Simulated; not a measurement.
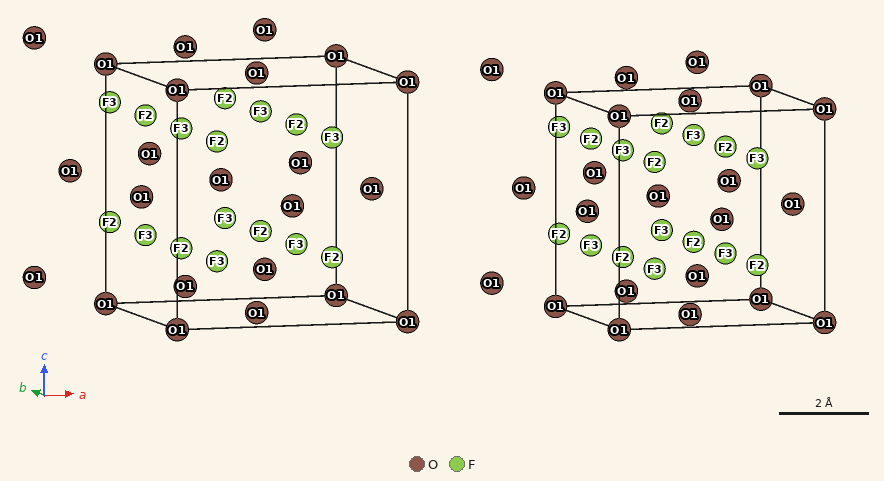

Two geometries of solid OF2 (built on the CaF2-225 type type), drawn at one scale. One is the start of a relaxation, the other its converged end. A ball-and-stick model of the conventional cell (4 times the calculation's cell), repeated 1 × 2 × 1 with one cell outlined, seen slightly off an axis. Lengths and directions refer to the drawn axes.

Computed with DFT, PBEsol, plane waves, PAW. Set-up: plane-wave cutoff 420 eV; k-point mesh 6 × 6 × 6; occupations fermi dirac; smearing width 0.03 eV; no spin polarisation; cell and atoms relaxed; force threshold 0.01 eV/Å; at most 120 steps.

Which of the two is the end point?

The right one is the relaxed one. The atoms keep their places relative to the cell (all moves are under 0.005 Å). The drawn cell changes as follows: a = b = c 5.466 → 4.873 Å (−10.9 %); the volume changes by −29.1 %. The space group stays Fm-3m (No. 225). Over 7 accepted moves (10 points after the start) the energy falls by 0.751 eV per cell of the calculation. All forces vanish by symmetry, so only the cell relaxes. Pressure: −14.00 GPa at the start and −0.03 GPa at the end. The SCF was repeated 3 times at an unchanged geometry on a basis and grid sized afresh for the cell, which shifted the energy by 18.8 meV per cell of the calculation at most. Cost: 3 s on 2 threads of AMD EPYC 7R13 Processor (Zen 3), on a shared host, peak memory 0.43 GiB.
